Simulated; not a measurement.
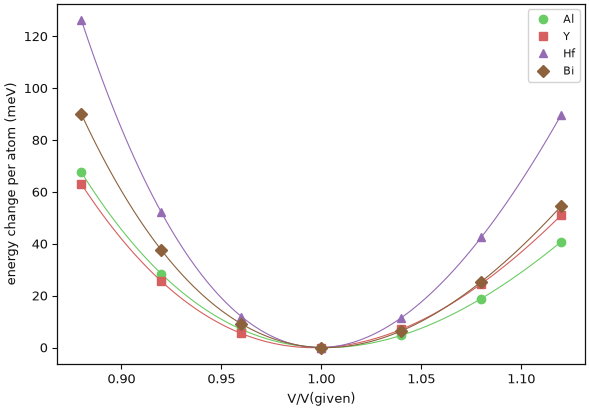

The plot gives the computed energy change per atom against V/V(given), with one curve for each element, for Al, Bi, Hf and Y (all in space group P6/mmm (No. 191)).

Computed with an electronic-structure code: plane-wave DFT, scalar-relativistic PAW made under PBE with cores redone for the functional, no dispersion; the given relaxed cell is scaled uniformly, energy at zero smearing counts from the unscaled cell, pressure at the given Fermi-Dirac smearing is positive in compression. Level: revPBE, no spin polarisation.

wave cutoff 420 eV; smearing width 0.1 eV.

Settings that differ: Al: k mesh 9×9×12; Y: k mesh 7×7×10; Hf: k mesh 8×8×11; Bi: k mesh 7×7×11; V(given) differs: Al 17.45 Å³/atom, Y 33.51 Å³/atom, Hf 22.77 Å³/atom, Bi 32.68 Å³/atom.

Give the values behind the plot as a table.

Al:
| V/V(given) | energy change per atom (meV) |
| --- | --- |
| 0.88 | 67.53 |
| 0.92 | 28.42 |
| 0.96 | 7.02 |
| 1.00 | 0.00 |
| 1.04 | 4.70 |
| 1.08 | 18.90 |
| 1.12 | 40.82 |

Y:
| V/V(given) | energy change per atom (meV) |
| --- | --- |
| 0.88 | 63.00 |
| 0.92 | 25.53 |
| 0.96 | 5.42 |
| 1.00 | 0.00 |
| 1.04 | 7.01 |
| 1.08 | 24.57 |
| 1.12 | 51.07 |

Hf:
| V/V(given) | energy change per atom (meV) |
| --- | --- |
| 0.88 | 126 |
| 0.92 | 52 |
| 0.96 | 12 |
| 1.00 | 0 |
| 1.04 | 11 |
| 1.08 | 42 |
| 1.12 | 90 |

Bi:
| V/V(given) | energy change per atom (meV) |
| --- | --- |
| 0.88 | 89.94 |
| 0.92 | 37.55 |
| 0.96 | 9.16 |
| 1.00 | 0.00 |
| 1.04 | 6.40 |
| 1.08 | 25.40 |
| 1.12 | 54.55 |

Time and hardware: 28 timed runs behind this (revPBE equation of state; inputs of 3 atoms) took 1 to 6.1 s of wall time each (median 2.1 s), on 2 threads of various AMD EPYC, Arm Neoverse and Intel Xeon processors. The hosts were shared, and the program was a development build.
